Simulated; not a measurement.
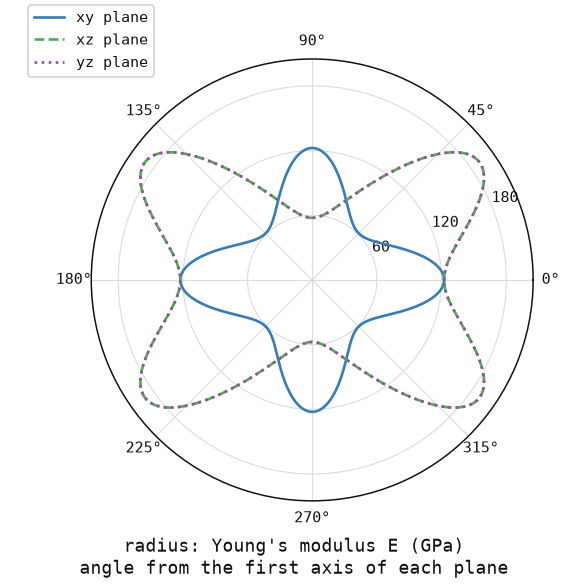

The figure shows the Young's modulus as a function of direction in the xy, xz and yz planes.

Method: elastic stress-strain coefficients at zero temperature from small strains of the given cell, Voigt order xx yy zz yz xz xy, Cartesian axes of the cell vectors; plane waves with PAW datasets, Γ-centred k mesh. Level: PBE, no spin polarisation.

Q: For which of these solids was it computed?
A. AlIn₃Sb₄, P-43m (No. 215), 34.8 Å³/atom, ions relaxed
B. Mg₅ZnO₆, P-4m2 (No. 115), 12.3 Å³/atom, ions relaxed
C. ZrTi₅C₆, P4/mmm (No. 123), 10.7 Å³/atom, ions relaxed

A: B, Mg₅ZnO₆: E along x, y, z: 122, 122, 57.6 GPa. The others give: ZrTi₅C₆, E along x, y, z: 413, 413, 454 GPa; AlIn₃Sb₄, E along x, y, z: 38.6, 38.6, 38.6 GPa.

For AlIn₃Sb₄, limits of the calculation: metal sensitive to the k mesh.

For ZrTi₅C₆, limits of the calculation: metal sensitive to the k mesh.

Run times: 3 timed runs behind this (PBE elastic-constant; inputs of 8 to 12 atoms) took 5 to 13 min of wall time each, on 4 threads of various Arm Neoverse and Intel Xeon processors. The hosts were shared with other jobs. The program was a development build.
